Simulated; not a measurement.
## armchair BAs nanoribbon (N = 4, H edges): bands under strain

Aim: is the armchair BAs nanoribbon (N = 4, H edges) a metal or a semiconductor?

Program: an electronic-structure code. Level of theory: DFT PBE, plane waves, PAW; relaxation of a wire's period, in the first sound run; inputs show where later runs differ. Results are calculated unless marked as measured.

### 1. Set-up

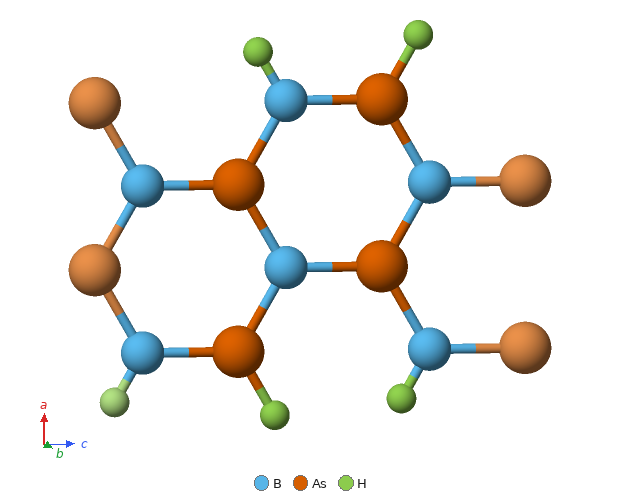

The cell as given, from the side, with the c axis across the page (boron blue, arsenic orange, hydrogen green). Some periodic images of atoms are drawn too.

The cell holds 12 atoms: 4 B, 4 As and 4 H. Cell: a = 14.690 Å, b = 7.000 Å, c = 5.880 Å, α = 90.0°, β = 90.0°, γ = 90.0°. Vacuum lies along a and b. The structure's axis is c.

### 2. Relaxing the period

Band widths follow the bond lengths, so the wire is relaxed first. The atoms and the third cell vector are free; the box across stays fixed as vacuum. A Fermi-Dirac smearing is set since the result may be a metal. The pressure printed is a third of the stress's trace over the whole box, vacuum included; only the stress along the axis is relaxed.

input.yaml

```yaml
crystal:
  lattice:
    - [14.69, 0.0, 0.0]
    - [0.0, 7.0, 0.0]
    - [0.0, 0.0, 5.88]
  atoms:
    - { symbol: B, position: [0.326687414, 0.5, 0.0] }
    - { symbol: B, position: [0.55778473, 0.5, 0.0] }
    - { symbol: As, position: [0.326687414, 0.5, 0.333333333] }
    - { symbol: As, position: [0.55778473, 0.5, 0.333333333] }
    - { symbol: H, position: [0.741129795, 0.5, 0.402210884] }
    - { symbol: H, position: [0.238257318, 0.5, 0.460884354] }
    - { symbol: B, position: [0.442236072, 0.5, 0.5] }
    - { symbol: B, position: [0.673333389, 0.5, 0.5] }
    - { symbol: As, position: [0.442236072, 0.5, 0.833333333] }
    - { symbol: As, position: [0.673333389, 0.5, 0.833333333] }
    - { symbol: H, position: [0.258891007, 0.5, 0.902210884] }
    - { symbol: H, position: [0.761763484, 0.5, 0.960884354] }
kpoints:
  mp_grid: { grid: [1, 1, 14] }
scf:
  occupations: { method: fermi_dirac, width: 0.05 }
hamiltonian:
  xc: pbe
relax:
  cell: { fix: [a, b, alpha, beta, gamma] }
  max_steps: 45
  f_tol: 0.03
```

Started as:

```bash
dft run input.yaml --threads 4 --pin off --max-ram 16384MiB --backend cpu --events-out ev --progress --plain --runs-dir out
```

Numbers of over 12 decimals in the logs are rounded to 6 here.

Log:

```text
Engine: dft, aarch64-unknown-linux-gnu
Pseudopotentials: kind: paw
Pseudopotential: B, paw, valence charge 3, recommended cutoff 420 eV (normal), B.paw
Pseudopotential: As, paw, valence charge 15, recommended cutoff 420 eV (normal), As.paw
Pseudopotential: H, paw, valence charge 1, recommended cutoff 420 eV (normal), H.paw
Functional definition: PBE
  parameter kappa = 0.804
  parameter beta = 0.066725
  exchange = pbe_x(kappa = kappa, mu = beta*pi^2/3)
  correlation = pbe_c(beta = beta)
Crystal: 12 atoms, lattice volume = 604.640 Å³
Basis set: ecut = 420 eV, 11805 PW (Γ), exchange–correlation on 200×96×80 points (8 copies of the dense FFT grid, shifted against one another)
Bands: 50, of which v1, the nominal top of the filled ones, is band 38 counted from 1 (37 counted from 0)
Symmetry: 4 space group operations
Space group: Pmc21 (ITA 26), of the structure as read, at distance tolerance 8.5e-5 Å
k-points: 8 of 14 (time reversal used)
Non-local potential: B, projectors of the file, l = 0: 2, l = 1: 2, l = 2: 1
Non-local potential: As, projectors of the file, l = 0: 2, l = 1: 2, l = 2: 3, l = 3: 1
Non-local potential: H, projectors of the file, l = 0: 2, l = 1: 1
PAW form: soft (Blöchl's): semilocal exchange-correlation on the pseudo side does not see the compensation charge
PAW one-centre angular grid: B, 110 points (default); XC on 64 Gauss nodes
PAW one-centre angular grid: As, 590 points (default); XC on 64 Gauss nodes
PAW one-centre angular grid: H, 110 points (default); XC on 64 Gauss nodes
Initial density: superposition of atomic densities (neutral atoms: chi_scale 0, normalization atom), corrected by the library's trained network
Initial wavefunctions: pseudopotential atomic-orbital guess
Functional: x = pbe(κ = 0.804, μ = 0.219515), c = pbe(β = 0.066725)
SCF iter   1: F=—  HF=-20107.815879 eV  |F-HF|=—  |Δ(HF+E_count)|=         —  Δρ=1.61e-3  dr2=3.32e-2  ethr=1.77e-3  ⟨swp⟩=7.4  Hψ=1733  notcnv=0  defer=9
preconditioner: auto → Resta (q_TF=auto, 1.931 Å⁻¹)  ε∞=1.9  [insulator: Δε(μ)=1.627 eV  Ē_g=9.582 eV  σ=0.050 eV  W_gap=1.00  n_scr=70 (ndim 8)  ℏωp=9.1 eV  f_vac=0.650  D(μ)=0.00/eV (n_scr^D=0)  ε∞_Penn≈1.9  vacuum switching on, ρ_ref=6.7e-3 e/Å³]
SCF iter   2: F=—  HF=-20107.827842 eV  |F-HF|=—  |Δ(HF+E_count)|=   1.20e-2  Δρ=8.00e-4  dr2=5.73e-3  ethr=4.37e-5  ⟨swp⟩=3.0  Hψ=612  notcnv=0  defer=45
SCF iter   3: F=—  HF=-20107.832010 eV  |F-HF|=—  |Δ(HF+E_count)|=   4.17e-3  Δρ=3.51e-4  dr2=1.50e-3  ethr=7.54e-6  ⟨swp⟩=3.0  Hψ=621  notcnv=0  defer=45
SCF iter   4: F=—  HF=-20107.833213 eV  |F-HF|=—  |Δ(HF+E_count)|=   1.20e-3  Δρ=1.23e-4  dr2=2.38e-4  ethr=1.97e-6  ⟨swp⟩=2.1  Hψ=500  notcnv=0  defer=45
SCF iter   5: F=—  HF=-20107.833230 eV  |F-HF|=—  |Δ(HF+E_count)|=   1.70e-5  Δρ=4.10e-5  dr2=1.68e-5  ethr=3.13e-7  ⟨swp⟩=2.0  Hψ=475  notcnv=0  defer=45
SCF iter   6: F=—  HF=-20107.833155 eV  |F-HF|=—  |Δ(HF+E_count)|=   7.49e-5  Δρ=1.28e-5  dr2=9.36e-7  ethr=2.21e-8  ⟨swp⟩=2.0  Hψ=508  notcnv=0  defer=45
SCF iter   7: F=—  HF=-20107.833159 eV  |F-HF|=—  |Δ(HF+E_count)|=   3.94e-6  Δρ=4.24e-6  dr2=1.23e-7  ethr=1.23e-9  ⟨swp⟩=2.0  Hψ=667  notcnv=0  defer=45
SCF iter   8: F=-20107.833159 eV  HF=-20107.833159 eV  |F-HF|=2.05e-8  |Δ(HF+E_count)|=   2.97e-7  Δρ=1.38e-6  dr2=9.47e-9  ethr=1.32e-10  ⟨swp⟩=5.0  Hψ=1230  notcnv=0
SCF 1 converged in 8 iterations: F = -20107.833159 eV  dr2 = 9.47e-9
  greatest PAW one-centre occupation: 0.999 electrons in one spin orbital (limit 2), on the As atom at site 2 (counted from 0), in its partial waves of l = 2
relax step   1: F+E_penalty+E_count = -20107.83315883 eV  Δ(F+E_penalty+E_count) = +0.000e0 eV  max|allowed force component| = 1.211e0 eV/Å  Δτ_max = 0.0000 Å  P = -0.168 GPa  Ω = 604.640 Å³  fix = [a, b, alpha, beta, gamma]  reactions: a -0.219, b +0.311 GPa  (8 SCF iters, dr2 threshold 1.00e-7 eV, accepted)
Crystal: 12 atoms, lattice volume = 608.044 Å³
Basis set: ecut = 420 eV, 11865 PW (Γ), exchange–correlation on 200×96×80 points (8 copies of the dense FFT grid, shifted against one another)
Initial density: handed on by an earlier stage of this run
Initial wavefunctions: those handed on with the density
iter 1 solved again at ethr=9.07e-5 eV; its pass at ethr=3.10e-3 eV (dr2=6.89e-2 eV) is discarded
SCF iter   1: F=—  HF=-20107.989994 eV  |F-HF|=—  |Δ(HF+E_count)|=         —  Δρ=4.57e-3  dr2=7.05e-2  ethr=9.07e-5  ⟨swp⟩=2.9  Hψ=1798  notcnv=0
preconditioner: auto → Resta (q_TF=auto, 1.929 Å⁻¹)  ε∞=1.9  [insulator: Δε(μ)=1.592 eV  Ē_g=9.680 eV  σ=0.050 eV  W_gap=1.00  n_scr=70 (ndim 8)  ℏωp=9.0 eV  f_vac=0.649  D(μ)=0.00/eV (n_scr^D=0)  ε∞_Penn≈1.9  vacuum switching on, ρ_ref=6.8e-3 e/Å³]
SCF iter   2: F=—  HF=-20107.979293 eV  |F-HF|=—  |Δ(HF+E_count)|=   1.07e-2  Δρ=2.24e-3  dr2=1.58e-2  ethr=9.07e-5  ⟨swp⟩=2.0  Hψ=475  notcnv=0
SCF iter   3: F=—  HF=-20107.978251 eV  |F-HF|=—  |Δ(HF+E_count)|=   1.04e-3  Δρ=2.78e-4  dr2=1.18e-3  ethr=2.07e-5  ⟨swp⟩=2.0  Hψ=608  notcnv=0
SCF iter   4: F=—  HF=-20107.977966 eV  |F-HF|=—  |Δ(HF+E_count)|=   2.85e-4  Δρ=1.19e-4  dr2=1.49e-4  ethr=1.55e-6  ⟨swp⟩=2.0  Hψ=512  notcnv=0
SCF iter   5: F=—  HF=-20107.977957 eV  |F-HF|=—  |Δ(HF+E_count)|=   9.20e-6  Δρ=3.21e-5  dr2=8.30e-6  ethr=1.95e-7  ⟨swp⟩=2.0  Hψ=473  notcnv=0
SCF iter   6: F=-20107.977958 eV  HF=-20107.977958 eV  |F-HF|=1.55e-7  |Δ(HF+E_count)|=   5.66e-7  Δρ=9.26e-6  dr2=5.69e-7  ethr=1.58e-9  ⟨swp⟩=5.0  Hψ=1436  notcnv=0
SCF 2 converged in 6 iterations: F = -20107.977958 eV  dr2 = 5.69e-7
  greatest PAW one-centre occupation: 0.999 electrons in one spin orbital (limit 2), on the As atom at site 9 (counted from 0), in its partial waves of l = 2
relax step   2: F+E_penalty+E_count = -20107.97795769 eV  Δ(F+E_penalty+E_count) = -1.448e-1 eV  max|allowed force component| = 4.850e-1 eV/Å  Δτ_max = 0.0980 Å  P = +0.020 GPa  Ω = 608.044 Å³  energy of the carried Pulay correction = -6.798e-4 eV  fix = [a, b, alpha, beta, gamma]  reactions: a +0.177, b +0.301 GPa  (6 SCF iters, dr2 threshold 1.20e-6 eV, accepted)
Crystal: 12 atoms, lattice volume = 605.893 Å³
Basis set: ecut = 420 eV, 11845 PW (Γ), exchange–correlation on 200×96×80 points (8 copies of the dense FFT grid, shifted against one another)
iter 1 solved again at ethr=1.04e-5 eV; its pass at ethr=3.10e-3 eV (dr2=7.93e-3 eV) is discarded
SCF iter   1: F=—  HF=-20108.000225 eV  |F-HF|=—  |Δ(HF+E_count)|=         —  Δρ=1.37e-3  dr2=9.22e-3  ethr=1.04e-5  ⟨swp⟩=3.0  Hψ=1585  notcnv=0
preconditioner: auto → Resta (q_TF=auto, 1.930 Å⁻¹)  ε∞=1.9  [insulator: Δε(μ)=1.619 eV  Ē_g=9.695 eV  σ=0.050 eV  W_gap=1.00  n_scr=70 (ndim 8)  ℏωp=9.1 eV  f_vac=0.647  D(μ)=0.00/eV (n_scr^D=0)  ε∞_Penn≈1.9  vacuum switching on, ρ_ref=6.8e-3 e/Å³]
SCF iter   2: F=—  HF=-20107.998093 eV  |F-HF|=—  |Δ(HF+E_count)|=   2.13e-3  Δρ=6.27e-4  dr2=1.25e-3  ethr=1.04e-5  ⟨swp⟩=2.0  Hψ=511  notcnv=0
SCF iter   3: F=—  HF=-20107.997938 eV  |F-HF|=—  |Δ(HF+E_count)|=   1.55e-4  Δρ=1.78e-4  dr2=1.56e-4  ethr=1.64e-6  ⟨swp⟩=2.0  Hψ=484  notcnv=0
SCF iter   4: F=—  HF=-20107.997838 eV  |F-HF|=—  |Δ(HF+E_count)|=   9.96e-5  Δρ=4.30e-5  dr2=1.10e-5  ethr=2.06e-7  ⟨swp⟩=2.0  Hψ=537  notcnv=0
SCF iter   5: F=—  HF=-20107.997838 eV  |F-HF|=—  |Δ(HF+E_count)|=   5.66e-7  Δρ=1.27e-5  dr2=1.42e-6  ethr=1.58e-9  ⟨swp⟩=5.0  Hψ=1412  notcnv=0
SCF iter   6: F=-20107.997837 eV  HF=-20107.997838 eV  |F-HF|=1.36e-7  |Δ(HF+E_count)|=   3.62e-8  Δρ=4.66e-6  dr2=2.46e-7  ethr=1.58e-9  ⟨swp⟩=5.0  Hψ=1195  notcnv=0
SCF 3 converged in 6 iterations: F = -20107.997837 eV  dr2 = 2.46e-7
relax step   3: F+E_penalty+E_count = -20107.99783746 eV  Δ(F+E_penalty+E_count) = -1.988e-2 eV  max|allowed force component| = 8.105e-2 eV/Å  Δτ_max = 0.0266 Å  P = +0.079 GPa  Ω = 605.893 Å³  energy of the carried Pulay correction = -2.506e-4 eV  fix = [a, b, alpha, beta, gamma]  reactions: a -0.013, b +0.300 GPa  (6 SCF iters, dr2 threshold 1.20e-6 eV, accepted)
[...]
relax step   4: F+E_penalty+E_count = -20107.99856812 eV  Δ(F+E_penalty+E_count) = -7.307e-4 eV  max|allowed force component| = 9.724e-3 eV/Å  Δτ_max = 0.0077 Å  P = +0.104 GPa  Ω = 605.711 Å³  energy of the carried Pulay correction = -2.144e-4 eV  fix = [a, b, alpha, beta, gamma]  reactions: a +0.010, b +0.300 GPa  (5 SCF iters, dr2 threshold 4.11e-7 eV, accepted)
Initial wavefunctions: pseudopotential atomic-orbital guess (no wavefunctions were taken with the density)
iter 1 solved again at ethr=1.96e-7 eV; its pass at ethr=3.10e-3 eV (dr2=1.49e-4 eV) is discarded
SCF iter   1: F=—  HF=-20107.998675 eV  |F-HF|=—  |Δ(HF+E_count)|=         —  Δρ=1.24e-5  dr2=1.22e-7  ethr=1.96e-7  ⟨swp⟩=3.5  Hψ=2782  notcnv=0
preconditioner: auto → Resta (q_TF=auto, 1.930 Å⁻¹)  ε∞=1.9  [insulator: Δε(μ)=1.623 eV  Ē_g=9.698 eV  σ=0.050 eV  W_gap=1.00  n_scr=70 (ndim 8)  ℏωp=9.1 eV  f_vac=0.647  D(μ)=0.00/eV (n_scr^D=0)  ε∞_Penn≈1.9  vacuum switching on, ρ_ref=6.8e-3 e/Å³]
SCF iter   2: F=—  HF=-20107.998717 eV  |F-HF|=—  |Δ(HF+E_count)|=   4.19e-5  Δρ=6.21e-6  dr2=2.62e-8  ethr=1.60e-10  ⟨swp⟩=3.0  Hψ=795  notcnv=0
SCF iter   3: F=—  HF=-20107.998770 eV  |F-HF|=—  |Δ(HF+E_count)|=   5.25e-5  Δρ=2.38e-6  dr2=7.60e-9  ethr=3.44e-11  ⟨swp⟩=2.9  Hψ=587  notcnv=0
SCF iter   4: F=—  HF=-20107.998781 eV  |F-HF|=—  |Δ(HF+E_count)|=   1.08e-5  Δρ=2.30e-7  dr2=7.94e-10  ethr=1.00e-11  ⟨swp⟩=3.0  Hψ=599  notcnv=0
SCF iter   5: F=-20107.998781 eV  HF=-20107.998780 eV  |F-HF|=1.60e-7  |Δ(HF+E_count)|=   1.60e-7  Δρ=1.39e-7  dr2=9.39e-11  ethr=1.00e-12  ⟨swp⟩=3.4  Hψ=1660  notcnv=0
SCF 5 converged in 5 iterations: F = -20107.998781 eV  dr2 = 9.39e-11
relax step   5: F+E_penalty+E_count = -20107.99878059 eV  Δ(F+E_penalty+E_count) = -2.125e-4 eV  max|allowed force component| = 9.705e-3 eV/Å  Δτ_max = 0.0000 Å  P = +0.104 GPa  Ω = 605.711 Å³  fix = [a, b, alpha, beta, gamma]  reactions: a +0.008, b +0.300 GPa  stress off target by 3.02e-3 GPa on what of the cell is left free  SCF on the basis re-selected at this cell (its energy is not comparable with the rows above)  (5 SCF iters)
basis re-selected at this cell: Δ(F+E_penalty+E_count) = -2.125e-4 eV, ΔP = -0.000 GPa vs the last step (what re-selecting the basis moved, of the pressure what is left beyond the Pulay correction that the steps carried, after the strain that the cell walked since its last selection, with what the two solves' SCF thresholds leave and, on support functions, any second-order correction that the steps lacked; it is no m [...]
SCF converged after 5 iterations
Free energy (F): -20107.998781 eV
Harris-Foulkes:  -20107.998780 eV  (|F-HF|=1.60e-7)
Internal energy: -20107.998781 eV  (E = F + TS)
E sigma→0 (E₀):  -20107.998781 eV
Entropy (-TS):   -0.000000 eV (-0.000 meV/atom)
Fermi energy:    -1.256259 eV
--- Per-component energies (eV) ---
  E_band       = -1760.973839
  E_kinetic    = 650.130103
  E_local      = -22663.275239  (includes V_loc(G=0)·N_el)
  E_nonlocal   = -2623.506406
  E_hartree    = 11237.462999
  E_xc         = -473.269984
  E_vxc        = -505.118409  (∫ρ·V_xc dr)
  E_paw        = -7662.942674  (= ΣΔE_a)
  E_vpaw       = 905.875611  (= ΣTr[D̂ρ^β])
  E_aug_tail   = -0.004952  (compensation charges beyond the density's cutoff)
  E_ewald      = 1427.407373
  E_smearing   = -0.000000  (= −TS)
  E_closure    = 0.000000  (closes the sum)
  Σ components = -20107.998781   (vs F -20107.998781, Δ=0.00e0)
--- Forces (eV/Å), atoms counted from 1 ---
  atom   1  B     -0.00970499    -0.00000000    -0.00441543
  atom   2  B     -0.00581459    -0.00000000    -0.00128977
  atom   3  As    -0.00430533    -0.00000000     0.00065007
  atom   4  As     0.00185688     0.00000000     0.00394906
  atom   5  H     -0.00061450    -0.00000000     0.00025207
  atom   6  H      0.00334306     0.00000000     0.00085399
  atom   7  B      0.00581459     0.00000000    -0.00128977
  atom   8  B      0.00970499     0.00000000    -0.00441543
  atom   9  As    -0.00185688    -0.00000000     0.00394906
  atom  10  As     0.00430533     0.00000000     0.00065007
  atom  11  H      0.00061450     0.00000000     0.00025207
  atom  12  H     -0.00334306    -0.00000000     0.00085399
  max |Σ_I F_I| component: 6.53e-9 eV/Å
--- Stress (GPa, compression-positive) ---
        0.007975       0.000000      -0.000000
        0.000000       0.299944       0.000000
       -0.000000       0.000000       0.003020
  P = ⅓ Tr σ = 0.1036 GPa (1.036 kbar)
--- Relaxed structure (4 steps of the walk, 4 accepted, 1 SCFs on fresh bases) ---
  F+E_penalty+E_count = -20107.99878059 eV   max|allowed force component| = 9.705e-3 eV/Å   (the final SCF, on the basis selected at the relaxed cell)
  cell:  # Å, volume = 605.7114 Å³
    - [14.69, 0, 0]
    - [0, 7.0, 0]
    - [0, 0, 5.890416]
  atoms:
    - { symbol: B, position: [0.326527, 0.500000, 0.00210326] }
    - { symbol: B, position: [0.556657, 0.500000, 0.00467966] }
    - { symbol: As, position: [0.332405, 0.500000, 0.325442] }
    - { symbol: As, position: [0.558130, 0.500000, 0.337939] }
    - { symbol: H, position: [0.744858, 0.500000, 0.405309] }
    - { symbol: H, position: [0.244157, 0.500000, 0.454289] }
    - { symbol: B, position: [0.443364, 0.500000, 0.504680] }
    - { symbol: B, position: [0.673494, 0.500000, 0.502103] }
    - { symbol: As, position: [0.441891, 0.500000, 0.837939] }
    - { symbol: As, position: [0.667616, 0.500000, 0.825442] }
    - { symbol: H, position: [0.255163, 0.500000, 0.905309] }
    - { symbol: H, position: [0.755864, 0.500000, 0.954289] }
```

The job ended after 25 s (4 threads of Arm Neoverse V1, shared host; peak memory 0.98 GiB; 91 s of CPU time).

The steps of the relaxation:

| step | energy less that of the first step (eV) | largest force component (eV/Å) | pressure (GPa) | volume (Å³) |
| --- | --- | --- | --- | --- |
| 1 | 0.0000 | 1.2111 | -0.17 | 604.64 |
| 2 | -0.1448 | 0.4850 | 0.02 | 608.04 |
| 3 | -0.1647 | 0.0810 | 0.08 | 605.89 |
| 4 | -0.1654 | 0.0097 | 0.10 | 605.71 |
| 5* | -0.1656 | 0.0097 | 0.10 | 605.71 |

Relaxation steps marked * repeat the geometry before them on a plane-wave basis chosen anew for their cell, so energy and pressure can jump there.

The run keeps the 4 symmetry operations that it works with, so distortions that break them were not tested.

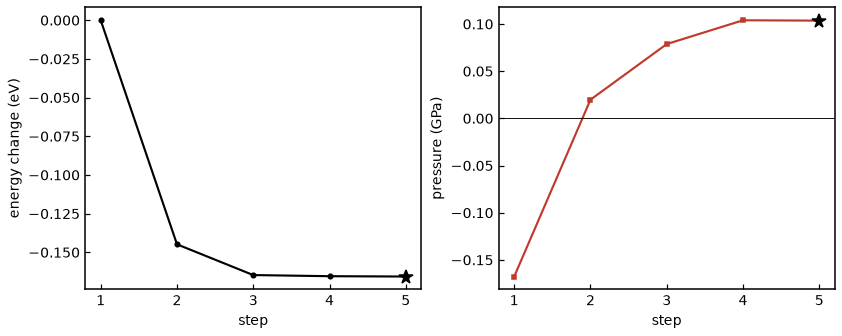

Energy and pressure along the relaxation. Stars mark steps on a basis chosen anew.

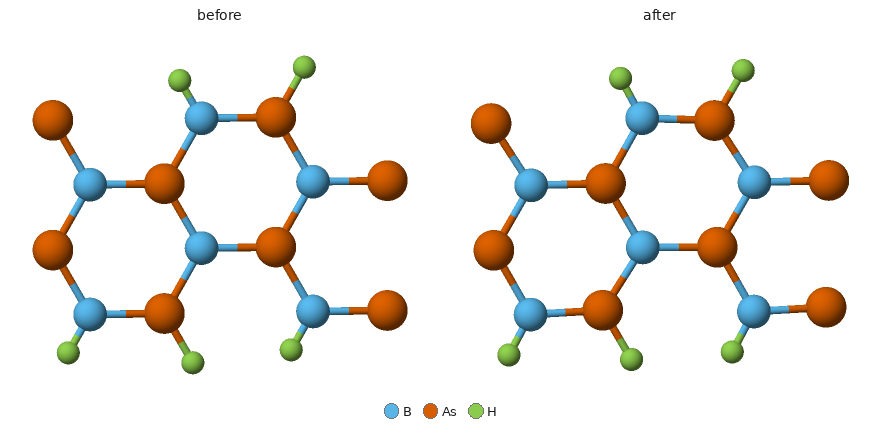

The structure before and after the relaxation, drawn at the same scale.

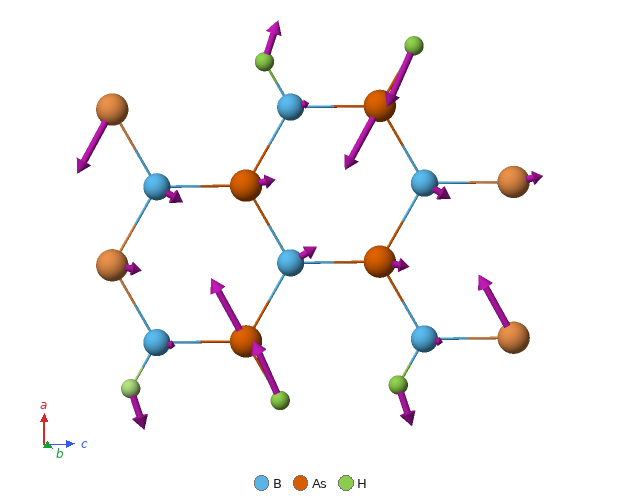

Displacements in the relaxation, exaggerated, measured against the changing cell; the longest in the cell stands for 0.10 Å. Some periodic images of atoms are drawn too.

| cell as run | before | after | change |
| --- | --- | --- | --- |
| c (Å) | 5.880 | 5.890 | +0.2 % |

The atoms that moved most (Å, along periodic axes as changes of fractional coordinates times the final cell, across vacuum about the mean position):

| atom | dx | dy | dz | length |
| --- | --- | --- | --- | --- |
| As10 | -0.084 | 0.000 | -0.046 | 0.096 |
| As3 | 0.084 | 0.000 | -0.046 | 0.096 |
| H6 | 0.087 | 0.000 | -0.039 | 0.095 |
| H12 | -0.087 | 0.000 | -0.039 | 0.095 |
| H5 | 0.055 | 0.000 | 0.018 | 0.058 |
| H11 | -0.055 | 0.000 | 0.018 | 0.058 |
| B7 | 0.017 | 0.000 | 0.028 | 0.032 |
| B2 | -0.017 | 0.000 | 0.028 | 0.032 |

Numbers from this step:

| Item | Value |
| --- | --- |
| cell length along the wire | 5.890 Å |

The cell's length comes to 5.890 Å with spin left out.

[end of part 1 of 3]

[Logs are printed without paths, hosts, clocks, repeated set-up lines and the standing remarks that a program may print on its own settings, such as how far it seeks lower states.]

[Hosts, paths, dates, database ids (printed as entryN), source tags and the programs' standing remarks are cut or masked in the printed files.]
